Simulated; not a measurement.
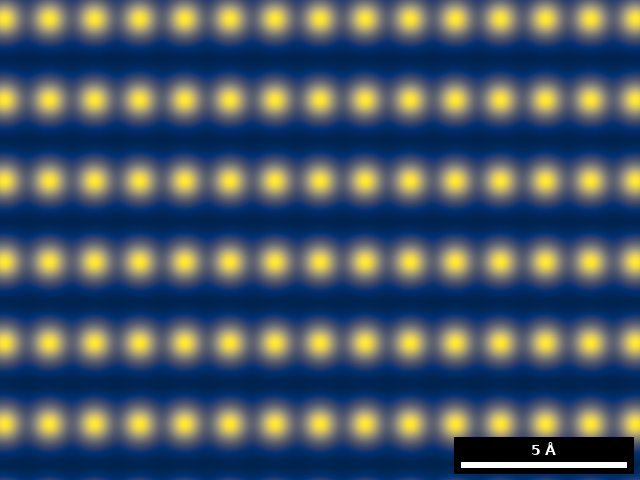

Dark-field STEM-like image of a crystal. The image is simulated as a sum over atoms of Z^1.7, blurred by a 0.74 Å probe (no channelling). The probe carries 25 % of its weight in a tail 2.5 times as wide. The display is stretched by a gamma of 0.65; percentages refer to the linear signal.

### Give the net of the columns and its spacings.

The pattern repeats on a rectangular net of 1.4 × 2.5 Å.

### Which plane group does this projection have?

p2mm: mirror lines in two perpendicular directions, with twofold points where they cross.

### How many columns does the smallest repeating cell hold, and how many levels of brightness?

1 column in the primitive cell of 3.4 Å², all of one brightness.

The crystal is Mo (P6_3/mmc, No. 194) seen along [210]. Structure used: the input geometry of a calculation; the starting structure was generated, so it need not be a known form of this composition.

Run time: the run behind this (2 atoms in its input) needed 21 s of wall time on one thread of Intel Xeon Platinum 8259CL (Skylake/Cascade Lake). The host was shared, so the time is rough. The program was a development build.
